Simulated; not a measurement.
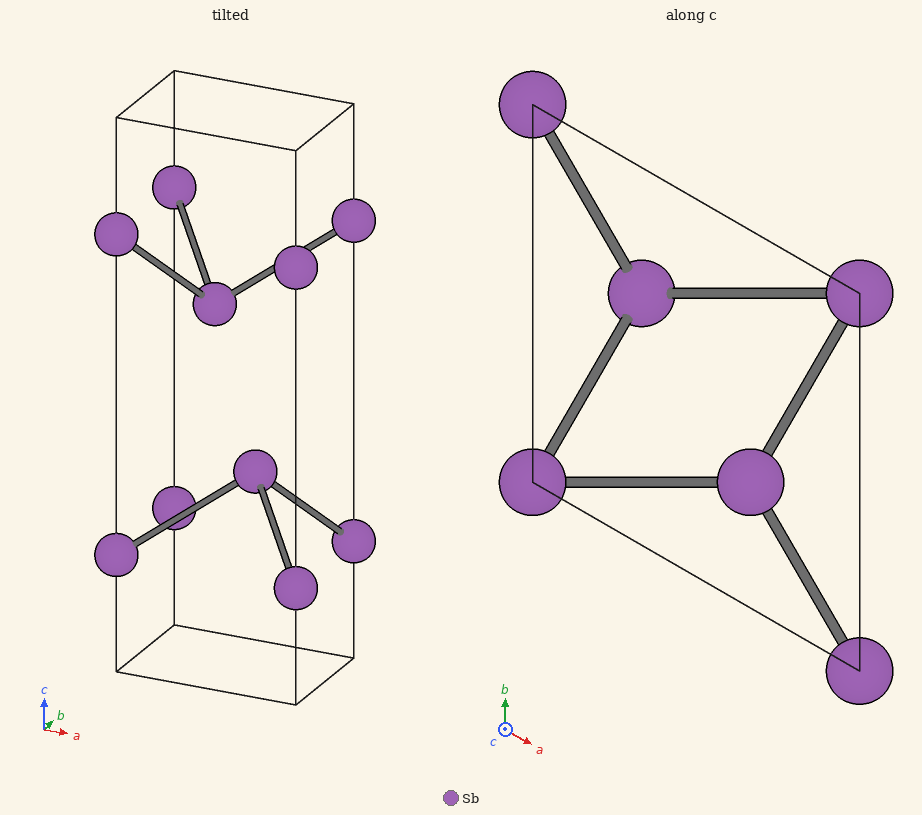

The image is a ball-and-stick drawing of a crystal, viewed slightly off an axis and along the c axis. The lines enclose the conventional unit cell; boundary atoms appear with their images. Cell: a = 4.25 Å, b = 4.25 Å, c = 9.71 Å, α = 90.00°, β = 90.00°, γ = 120.00°.

Its origin is a structure type filled with this element by a generator (whether the element takes this form wasn't checked). Earlier steps of the study may have refined or changed the cell and positions. It was the input of a calculation with the program.

### Notes on the structure:

The element is antimony. The structure has P-3m1 (No. 164) symmetry and a primitive hexagonal lattice. The cell holds four atoms. Each Sb atom is coordinated by three Sb in a trigonal pyramidal arrangement at about 2.9 Å. The contacts within bonding distance build Sb layers parallel to (001).

Computational set-up: DFT LDA, scalar-relativistic, plane waves, PAW, a kinetic-energy cutoff of 420 eV, a 12×12×6 k-point grid, Gaussian smearing of 0.1 eV, no spin polarisation.

### Classify it as metallic or gapped, with the value.

No gap: in this calculation bands cross the Fermi level.

### Is the structure relaxed at this level of theory?

No. The largest force is 0.34 eV/Å, on Sb. The pressure is -2.8 GPa, so the cell would contract.

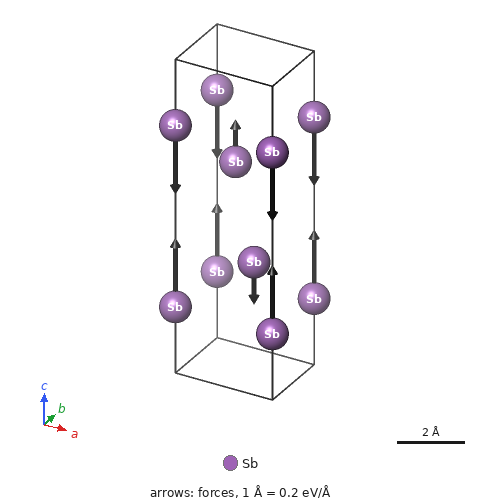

The forces as arrows. The run's cell of 4 atoms is drawn.

Timing: the LDA single point behind this (4 atoms in its input) took 70 s of wall time on one thread of Intel Xeon 6975P-C (Granite Rapids), with a peak memory of 0.92 GiB. Command: `dft run input.yaml --threads 1 --pin off --max-ram 3072MiB --backend cpu --events-out ev --progress --plain --runs-dir out`. The host was shared with other jobs. The program was a development build.
